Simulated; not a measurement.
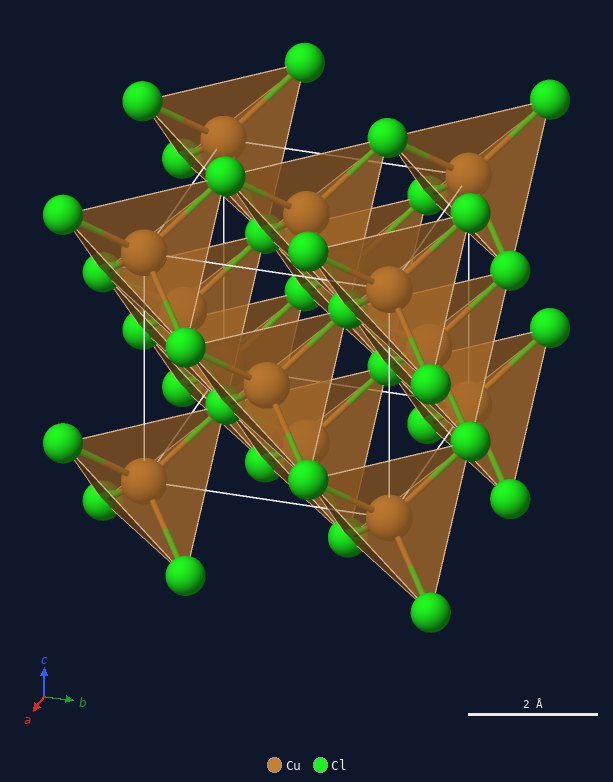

The input geometry (polyhedral view of the cell 4 times as large as that of the calculation, set on its symmetry axes, seen at an oblique angle; polyhedra are completed across the faces of the cell).

**Geometry relaxation of CuCl (part 1 of 2)**

- system: CuCl (2 atoms in the cell)
- method: DFT, PBEsol, PAW with the program's default frozen-core files, scalar-relativistic, no spin polarisation

The structure was built on a prototype by a generator; it need not be a known phase. Its volume is 0.53 times that of the source entry. It belongs to a series of runs on one base structure; here: zincblende relaxed under pressure, PAW files.

### The input
```yaml
crystal:
  lattice:
    - [0.0, 2.0083338389, 2.0083338389]
    - [2.0083338389, 0.0, 2.0083338389]
    - [2.0083338389, 2.0083338389, 0.0]
  atoms:
    - { symbol: Cu, position: [0.0, 0.0, 0.0] }
    - { symbol: Cl, position: [0.25, 0.25, 0.25] }
kpoints:
  mp_grid: { grid: [16, 16, 16] }
scf:
  occupations: { method: fermi_dirac, width: 0.1 }
hamiltonian:
  xc: pbesol
  pseudopotentials: { kind: paw }
output:
  forces: true
  stress: true
  eigenvalues: true
  write_density: true
  write_potential: true
  elf: true
  volumetric_format: npy
relax:
  f_tol: 0.005
  max_steps: 40
  cell: { p_target: 260.0, stress_tol: 0.13 }
```

Run on 2 threads of AMD EPYC (Zen 5), 16 GiB of memory available, shared host.

Command:
```bash
dft run input.yaml --threads 2 --pin off --max-ram 5120MiB --backend cpu --events-out ev --progress --plain --runs-dir out
```

### What the program printed
```
Engine: dft, x86_64-unknown-linux-gnu
Pseudopotentials: kind: paw
Pseudopotential: Cu, paw, valence charge 19, recommended cutoff 420 eV (normal), Cu.paw
Pseudopotential: Cl, paw, valence charge 7, recommended cutoff 420 eV (normal), Cl.paw
Functional definition: PBEsol
  exchange = pbesol_x
  correlation = pbesol_c
Crystal: 2 atoms, lattice volume = 16.201 Å³
Basis set: ecut = 420 eV, 331 PW (Γ), exchange–correlation on 40×40×40 points (8 copies of the dense FFT grid, shifted against one another)
Bands: 17, of which v1, the nominal top of the filled ones, is band 13 counted from 1 (12 counted from 0)
Symmetry: 24 space group operations
Space group: F-43m (ITA 216), of the structure as read, at distance tolerance 2.5e-5 Å
k-points: 145 of 4096 (time reversal used)
Non-local potential: Cu, projectors of the file, l = 0: 3, l = 1: 2, l = 2: 3, l = 3: 1
Non-local potential: Cl, projectors of the file, l = 0: 2, l = 1: 2, l = 2: 2
PAW form: soft (Blöchl's): semilocal exchange-correlation on the pseudo side does not see the compensation charge
PAW frozen core: Cu, regenerated for the run's functional, and the local potential with it (the file was generated under x = pbe(κ = 0.804, μ = 0.2195149727645171), c = pbe(β = 0.06672455060314922))
PAW frozen core: Cl, regenerated for the run's functional, and the local potential with it (the file was generated under x = pbe(κ = 0.804, μ = 0.2195149727645171), c = pbe(β = 0.06672455060314922))
PAW one-centre angular grid: Cu, 590 points (default); XC on 64 Gauss nodes
PAW one-centre angular grid: Cl, 110 points (default); XC on 64 Gauss nodes
Initial density: superposition of atomic densities (neutral atoms: chi_scale 0, normalization atom), corrected by the library's trained network
Initial wavefunctions: pseudopotential atomic-orbital guess
Functional: x = pbesol(κ = 0.804, μ = 0.12345679012345678), c = pbesol(β = 0.046)
SCF iter   1: F=—  HF=-7638.589483 eV  |F-HF|=—  |Δ(HF+E_count)|=         —  Δρ=2.11e-2  dr2=5.33e-2  ethr=1.77e-3  ⟨swp⟩=5.2  Hψ=13289  notcnv=0
preconditioner: auto → none  [insulator: Δε(μ)=1.793 eV  Ē_g=17.238 eV  σ=0.100 eV  W_gap=1.00  n_scr=8 (ndim 8)  ℏωp=39.1 eV  f_vac=0.000  D(μ)=0.00/eV (n_scr^D=0)  ε∞_Penn≈6.2]
SCF iter   2: F=—  HF=-7638.596763 eV  |F-HF|=—  |Δ(HF+E_count)|=   7.28e-3  Δρ=2.00e-2  dr2=2.93e-2  ethr=2.05e-4  ⟨swp⟩=2.0  Hψ=4963  notcnv=0
SCF iter   3: F=—  HF=-7638.589429 eV  |F-HF|=—  |Δ(HF+E_count)|=   7.33e-3  Δρ=8.69e-3  dr2=8.20e-3  ethr=1.13e-4  ⟨swp⟩=2.2  Hψ=4805  notcnv=0
SCF iter   4: F=—  HF=-7638.590274 eV  |F-HF|=—  |Δ(HF+E_count)|=   8.45e-4  Δρ=3.62e-3  dr2=1.39e-3  ethr=3.15e-5  ⟨swp⟩=1.5  Hψ=3032  notcnv=0
SCF iter   5: F=—  HF=-7638.590433 eV  |F-HF|=—  |Δ(HF+E_count)|=   1.59e-4  Δρ=9.16e-4  dr2=7.64e-5  ethr=5.34e-6  ⟨swp⟩=2.5  Hψ=3607  notcnv=0
SCF iter   6: F=—  HF=-7638.590436 eV  |F-HF|=—  |Δ(HF+E_count)|=   3.24e-6  Δρ=5.65e-5  dr2=2.54e-7  ethr=2.94e-7  ⟨swp⟩=2.1  Hψ=3243  notcnv=0
SCF iter   7: F=-7638.590436 eV  HF=-7638.590436 eV  |F-HF|=3.58e-9  |Δ(HF+E_count)|=   7.76e-8  Δρ=8.09e-6  dr2=5.01e-9  ethr=3.85e-10  ⟨swp⟩=9.2  Hψ=17983  notcnv=0
SCF 1 converged in 7 iterations: F = -7638.590436 eV  dr2 = 5.01e-9
  Residual-converged pass: ⟨swp⟩=1.0  Hψ=3048  notcnv=0  max |occ|·‖R‖ = 7.1e-9 eV (tolerance 1.0e-8 eV)  dr2=5.01e-9  dr2_onsite=2.62e-9  max |Δocc| = 1.2e-13
  greatest PAW one-centre occupation: 1.000 electrons in one spin orbital (limit 2), on the Cu atom at site 0 (counted from 0), in its partial waves of l = 0
relax step   1: F+E_penalty+E_count = -7638.59043633 eV  Δ(F+E_penalty+E_count) = +0.000e0 eV  max|allowed force component| = 2.405e-16 eV/Å  Δτ_max = 0.0000 Å  P = +397.662 GPa  Ω = 16.201 Å³  (7 SCF iters, dr2 threshold 1.00e-7 eV, accepted)
Crystal: 2 atoms, lattice volume = 18.705 Å³
Basis set: ecut = 420 eV, 339 PW (Γ), exchange–correlation on 40×40×40 points (8 copies of the dense FFT grid, shifted against one another)
Initial density: handed on by an earlier stage of this run
Initial wavefunctions: those handed on with the density
iter 1 solved again at ethr=1.45e-3 eV; its pass at ethr=3.10e-3 eV (dr2=3.77e-1 eV) is discarded
SCF iter   1: F=—  HF=-7643.505431 eV  |F-HF|=—  |Δ(HF+E_count)|=         —  Δρ=4.75e-2  dr2=3.78e-1  ethr=1.45e-3  ⟨swp⟩=1.0  Hψ=16009  notcnv=0
preconditioner: auto → none  [insulator: Δε(μ)=2.260 eV  Ē_g=15.995 eV  σ=0.100 eV  W_gap=1.00  n_scr=8 (ndim 8)  ℏωp=36.4 eV  f_vac=0.004  D(μ)=0.00/eV (n_scr^D=0)  ε∞_Penn≈6.2]
SCF iter   2: F=—  HF=-7643.475267 eV  |F-HF|=—  |Δ(HF+E_count)|=   3.02e-2  Δρ=5.15e-2  dr2=2.67e-1  ethr=1.45e-3  ⟨swp⟩=3.0  Hψ=4918  notcnv=0
SCF iter   3: F=—  HF=-7643.401613 eV  |F-HF|=—  |Δ(HF+E_count)|=   7.37e-2  Δρ=9.50e-3  dr2=1.41e-2  ethr=1.03e-3  ⟨swp⟩=2.0  Hψ=4935  notcnv=0
SCF iter   4: F=—  HF=-7643.400456 eV  |F-HF|=—  |Δ(HF+E_count)|=   1.16e-3  Δρ=2.31e-3  dr2=3.35e-4  ethr=5.42e-5  ⟨swp⟩=2.0  Hψ=4051  notcnv=0
SCF iter   5: F=—  HF=-7643.401962 eV  |F-HF|=—  |Δ(HF+E_count)|=   1.51e-3  Δρ=1.22e-3  dr2=1.42e-4  ethr=1.29e-6  ⟨swp⟩=2.0  Hψ=4350  notcnv=0
SCF iter   6: F=—  HF=-7643.401961 eV  |F-HF|=—  |Δ(HF+E_count)|=   4.69e-7  Δρ=1.50e-4  dr2=1.93e-6  ethr=5.46e-7  ⟨swp⟩=2.0  Hψ=3461  notcnv=0
SCF iter   7: F=-7643.401961 eV  HF=-7643.401961 eV  |F-HF|=3.70e-9  |Δ(HF+E_count)|=   5.29e-8  Δρ=6.45e-6  dr2=5.19e-9  ethr=7.69e-10  ⟨swp⟩=10.3  Hψ=22169  notcnv=0
SCF 2 converged in 7 iterations: F = -7643.401961 eV  dr2 = 5.19e-9
  Residual-converged pass: ⟨swp⟩=1.0  Hψ=3046  notcnv=0  max |occ|·‖R‖ = 7.0e-9 eV (tolerance 1.0e-8 eV)  dr2=5.19e-9  dr2_onsite=4.73e-10  max |Δocc| = 5.4e-15
relax step   2: F+E_penalty+E_count = -7643.40196125 eV  Δ(F+E_penalty+E_count) = -4.812e0 eV  max|allowed force component| = 2.158e-16 eV/Å  Δτ_max = 0.0000 Å  P = +234.189 GPa  Ω = 18.705 Å³  energy of the carried Pulay correction = -2.790e-3 eV  (7 SCF iters, dr2 threshold 2.00e-7 eV, accepted)
Crystal: 2 atoms, lattice volume = 18.259 Å³
iter 1 solved again at ethr=3.35e-5 eV; its pass at ethr=3.10e-3 eV (dr2=8.71e-3 eV) is discarded
SCF iter   1: F=—  HF=-7642.722707 eV  |F-HF|=—  |Δ(HF+E_count)|=         —  Δρ=7.60e-3  dr2=8.77e-3  ethr=3.35e-5  ⟨swp⟩=1.4  Hψ=14401  notcnv=0
preconditioner: auto → none  [insulator: Δε(μ)=2.181 eV  Ē_g=15.919 eV  σ=0.100 eV  W_gap=1.00  n_scr=8 (ndim 8)  ℏωp=36.9 eV  f_vac=0.000  D(μ)=0.00/eV (n_scr^D=0)  ε∞_Penn≈6.4]
SCF iter   2: F=—  HF=-7642.722190 eV  |F-HF|=—  |Δ(HF+E_count)|=   5.17e-4  Δρ=7.75e-3  dr2=5.98e-3  ethr=3.35e-5  ⟨swp⟩=2.0  Hψ=4347  notcnv=0
SCF iter   3: F=—  HF=-7642.720393 eV  |F-HF|=—  |Δ(HF+E_count)|=   1.80e-3  Δρ=1.39e-3  dr2=2.73e-4  ethr=2.30e-5  ⟨swp⟩=2.0  Hψ=3629  notcnv=0
SCF iter   4: F=—  HF=-7642.720365 eV  |F-HF|=—  |Δ(HF+E_count)|=   2.82e-5  Δρ=3.01e-4  dr2=6.41e-6  ethr=1.05e-6  ⟨swp⟩=2.0  Hψ=3825  notcnv=0
SCF iter   5: F=—  HF=-7642.720398 eV  |F-HF|=—  |Δ(HF+E_count)|=   3.36e-5  Δρ=2.30e-4  dr2=5.29e-6  ethr=2.46e-8  ⟨swp⟩=2.0  Hψ=4350  notcnv=0
SCF iter   6: F=-7642.720398 eV  HF=-7642.720398 eV  |F-HF|=4.48e-8  |Δ(HF+E_count)|=   4.16e-7  Δρ=2.88e-5  dr2=6.83e-8  ethr=7.69e-10  ⟨swp⟩=7.0  Hψ=16980  notcnv=0
SCF 3 converged in 6 iterations: F = -7642.720398 eV  dr2 = 6.83e-8
relax step   3: F+E_penalty+E_count = -7642.72039760 eV  Δ(F+E_penalty+E_count) = +6.816e-1 eV  max|allowed force component| = 3.657e-16 eV/Å  Δτ_max = 0.0000 Å  P = +256.856 GPa  Ω = 18.259 Å³  energy of the carried Pulay correction = -2.323e-3 eV  (6 SCF iters, dr2 threshold 2.00e-7 eV, accepted)
Crystal: 2 atoms, lattice volume = 18.199 Å³
iter 1 solved again at ethr=6.84e-7 eV; its pass at ethr=3.10e-3 eV (dr2=1.78e-4 eV) is discarded
SCF iter   1: F=—  HF=-7642.623529 eV  |F-HF|=—  |Δ(HF+E_count)|=         —  Δρ=1.03e-3  dr2=1.64e-4  ethr=6.84e-7  ⟨swp⟩=2.1  Hψ=13195  notcnv=0
preconditioner: auto → none  [insulator: Δε(μ)=2.175 eV  Ē_g=15.983 eV  σ=0.100 eV  W_gap=1.00  n_scr=8 (ndim 8)  ℏωp=36.9 eV  f_vac=0.000  D(μ)=0.00/eV (n_scr^D=0)  ε∞_Penn≈6.3]
SCF iter   2: F=—  HF=-7642.623521 eV  |F-HF|=—  |Δ(HF+E_count)|=   8.05e-6  Δρ=1.06e-3  dr2=1.11e-4  ethr=6.31e-7  ⟨swp⟩=2.0  Hψ=3770  notcnv=0
SCF iter   3: F=—  HF=-7642.623488 eV  |F-HF|=—  |Δ(HF+E_count)|=   3.28e-5  Δρ=1.90e-4  dr2=5.19e-6  ethr=4.26e-7  ⟨swp⟩=2.1  Hψ=3503  notcnv=0
SCF iter   4: F=—  HF=-7642.623488 eV  |F-HF|=—  |Δ(HF+E_count)|=   1.55e-7  Δρ=4.53e-5  dr2=1.34e-7  ethr=7.69e-10  ⟨swp⟩=7.1  Hψ=17156  notcnv=0
SCF iter   5: F=-7642.623488 eV  HF=-7642.623488 eV  |F-HF|=7.73e-8  |Δ(HF+E_count)|=   6.40e-7  Δρ=3.20e-5  dr2=9.80e-8  ethr=5.14e-10  ⟨swp⟩=9.0  Hψ=18138  notcnv=0
SCF 4 converged in 5 iterations: F = -7642.623488 eV  dr2 = 9.80e-8
relax step   4: F+E_penalty+E_count = -7642.62348824 eV  Δ(F+E_penalty+E_count) = +9.691e-2 eV  max|allowed force component| = 3.567e-16 eV/Å  Δτ_max = 0.0000 Å  P = +260.091 GPa  Ω = 18.199 Å³  energy of the carried Pulay correction = -2.259e-3 eV  (5 SCF iters, dr2 threshold 2.00e-7 eV, accepted)
Initial wavefunctions: pseudopotential atomic-orbital guess (no wavefunctions were taken with the density)
iter 1 solved again at ethr=8.29e-7 eV; its pass at ethr=3.10e-3 eV (dr2=2.15e-4 eV) is discarded
SCF iter   1: F=—  HF=-7642.626031 eV  |F-HF|=—  |Δ(HF+E_count)|=         —  Δρ=1.18e-3  dr2=7.28e-6  ethr=8.29e-7  ⟨swp⟩=3.1  Hψ=18993  notcnv=0
preconditioner: auto → none  [insulator: Δε(μ)=2.175 eV  Ē_g=15.988 eV  σ=0.100 eV  W_gap=1.00  n_scr=8 (ndim 8)  ℏωp=36.9 eV  f_vac=0.000  D(μ)=0.00/eV (n_scr^D=0)  ε∞_Penn≈6.3]
SCF iter   2: F=—  HF=-7642.626282 eV  |F-HF|=—  |Δ(HF+E_count)|=   2.51e-4  Δρ=6.84e-4  dr2=1.16e-5  ethr=2.80e-8  ⟨swp⟩=2.0  Hψ=4275  notcnv=0
SCF iter   3: F=—  HF=-7642.626352 eV  |F-HF|=—  |Δ(HF+E_count)|=   6.99e-5  Δρ=3.94e-4  dr2=1.00e-5  ethr=2.80e-8  ⟨swp⟩=2.0  Hψ=4333  notcnv=0
SCF iter   4: F=—  HF=-7642.626367 eV  |F-HF|=—  |Δ(HF+E_count)|=   1.45e-5  Δρ=4.88e-5  dr2=1.90e-8  ethr=2.80e-8  ⟨swp⟩=2.4  Hψ=3832  notcnv=0
SCF iter   5: F=—  HF=-7642.626363 eV  |F-HF|=—  |Δ(HF+E_count)|=   3.77e-6  Δρ=8.37e-6  dr2=5.26e-10  ethr=7.31e-11  ⟨swp⟩=2.6  Hψ=4109  notcnv=0
SCF iter   6: F=-7642.626363 eV  HF=-7642.626363 eV  |F-HF|=7.28e-12  |Δ(HF+E_count)|=   1.57e-8  Δρ=3.88e-7  dr2=9.12e-12  ethr=1.00e-12  ⟨swp⟩=6.0  Hψ=11821  notcnv=0
SCF 5 converged in 6 iterations: F = -7642.626363 eV  dr2 = 9.12e-12
relax step   5: F+E_penalty+E_count = -7642.62636310 eV  Δ(F+E_penalty+E_count) = -2.875e-3 eV  max|allowed force component| = 3.636e-16 eV/Å  Δτ_max = 0.0000 Å  P = +260.236 GPa  Ω = 18.199 Å³  stress off target by 2.36e-1 GPa  SCF on the basis re-selected at this cell (its energy is not comparable with the rows above)  (6 SCF iters)
basis re-selected at this cell: Δ(F+E_penalty+E_count) = -2.875e-3 eV, ΔP = +0.145 GPa vs the last step (what re-selecting the basis moved, of the pressure what is left beyond the Pulay correction that the steps carried, after the strain that the cell walked since its last selection, with what the two solves' SCF thresholds leave and, on support functions, any second-order correction that the steps lacked; it is no measure of the basis error at this ecutwfc). This SCF's stress stands 2.36e-1 GPa from its target on what of the cell is left free (relax.cell.stress_tol is 1.30e-1 GPa) and its largest allowed force component is 3.64e-16 eV/Å (relax.f_tol is 5.00e-3 eV/Å): not within both, so this SCF does not close the relaxation
Crystal: 2 atoms, lattice volume = 18.204 Å³
iter 1 solved again at ethr=3.58e-9 eV; its pass at ethr=3.10e-3 eV (dr2=9.30e-7 eV) is discarded
SCF iter   1: F=—  HF=-7642.633460 eV  |F-HF|=—  |Δ(HF+E_count)|=         —  Δρ=7.72e-5  dr2=9.11e-7  ethr=3.58e-9  ⟨swp⟩=2.4  Hψ=13636  notcnv=0
preconditioner: auto → none  [insulator: Δε(μ)=2.175 eV  Ē_g=15.985 eV  σ=0.100 eV  W_gap=1.00  n_scr=8 (ndim 8)  ℏωp=36.9 eV  f_vac=0.000  D(μ)=0.00/eV (n_scr^D=0)  ε∞_Penn≈6.3]
SCF iter   2: F=—  HF=-7642.633462 eV  |F-HF|=—  |Δ(HF+E_count)|=   2.73e-6  Δρ=8.04e-5  dr2=6.38e-7  ethr=3.51e-9  ⟨swp⟩=2.0  Hψ=3770  notcnv=0
SCF iter   3: F=-7642.633462 eV  HF=-7642.633462 eV  |F-HF|=4.00e-8  |Δ(HF+E_count)|=   1.83e-7  Δρ=1.81e-5  dr2=3.91e-8  ethr=5.37e-10  ⟨swp⟩=6.3  Hψ=15713  notcnv=0
SCF 6 converged in 3 iterations: F = -7642.633462 eV  dr2 = 3.91e-8
relax step   6: F+E_penalty+E_count = -7642.63346225 eV  Δ(F+E_penalty+E_count) = -7.099e-3 eV  max|allowed force component| = 4.100e-16 eV/Å  Δτ_max = 0.0000 Å  P = +260.002 GPa  Ω = 18.204 Å³  energy of the carried Pulay correction = -4.590e-6 eV  (3 SCF iters, dr2 threshold 1.40e-7 eV, accepted)
iter 1 solved again at ethr=8.39e-7 eV; its pass at ethr=3.10e-3 eV (dr2=2.18e-4 eV) is discarded
SCF iter   1: F=—  HF=-7642.633465 eV  |F-HF|=—  |Δ(HF+E_count)|=         —  Δρ=1.91e-5  dr2=4.31e-8  ethr=8.39e-7  ⟨swp⟩=3.1  Hψ=18989  notcnv=0
eigensolver tolerance schedule: the retry pair's looser diagonalisation over-reported the residual by 5060.99 of it (diagonalisation noise at an unbounded share of the residual, at the tolerance the schedule requests for it); recorded, not acted on — ethr = c·dr2/N_el stays at c = 1.0e-1
SCF iter   2: F=—  HF=-7642.633465 eV  |F-HF|=—  |Δ(HF+E_count)|=   7.19e-8  Δρ=2.66e-5  dr2=7.03e-8  ethr=1.66e-10  ⟨swp⟩=2.8  Hψ=4785  notcnv=0
SCF iter   3: F=—  HF=-7642.633465 eV  |F-HF|=—  |Δ(HF+E_count)|=   1.75e-8  Δρ=2.55e-6  dr2=4.01e-10  ethr=1.66e-10  ⟨swp⟩=2.3  Hψ=3712  notcnv=0
SCF iter   4: F=—  HF=-7642.633465 eV  |F-HF|=—  |Δ(HF+E_count)|=   2.01e-9  Δρ=2.48e-6  dr2=6.05e-10  ethr=1.00e-12  ⟨swp⟩=6.6  Hψ=12774  notcnv=0
SCF iter   5: F=-7642.633465 eV  HF=-7642.633465 eV  |F-HF|=2.00e-11  |Δ(HF+E_count)|=  2.46e-11  Δρ=3.32e-7  dr2=2.02e-11  ethr=1.00e-12  ⟨swp⟩=4.7  Hψ=12168  notcnv=0
SCF 7 converged in 5 iterations: F = -7642.633465 eV  dr2 = 2.02e-11
relax step   7: F+E_penalty+E_count = -7642.63346543 eV  Δ(F+E_penalty+E_count) = -3.182e-6 eV  max|allowed force component| = 3.658e-16 eV/Å  Δτ_max = 0.0000 Å  P = +260.000 GPa  Ω = 18.204 Å³  stress off target by 1.77e-4 GPa  SCF on the basis re-selected at this cell (its energy is not comparable with the rows above)  (5 SCF iters)
```

The run behind this (2 atoms in its input) took 6.3 s on 2 threads of AMD EPYC 9R45 (Zen 5). The machine was shared with other jobs. The program was a development build.
